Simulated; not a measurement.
System: Si.

Method: relaxed lattice of one prototype by several density functionals, zero stress, symmetry kept, spin-unpolarised plane waves.

- prototype: lonsdaleite (2H)
- atoms in cell: 4
- periodic directions: 3

Describe the result: the volume per atom by functional. The cases: HSE06; PBE; LDA; PBEsol; r2SCAN.

The least value, 19.676 Å³, is that of LDA, and the largest, 20.442 Å³, that of PBE.

```tsv
functional	volume per atom (Å³)	lattice constant a (Å)	lattice constant c (Å)
HSE06	20.125	3.833	6.327
PBE	20.442	3.852	6.365
LDA	19.676	3.802	6.288
PBEsol	20.030	3.825	6.323
r2SCAN	20.162	3.832	6.341
```

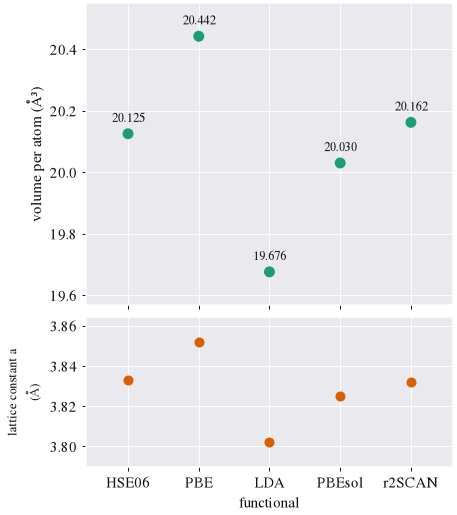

Cost: 5 timed runs behind this (inputs of 4 atoms) needed 1.3 to 22 s of wall time each (median 2.8 s), on 4 threads of AMD EPYC 9R45 (Zen 5). The hosts were shared, and the program was a development build.
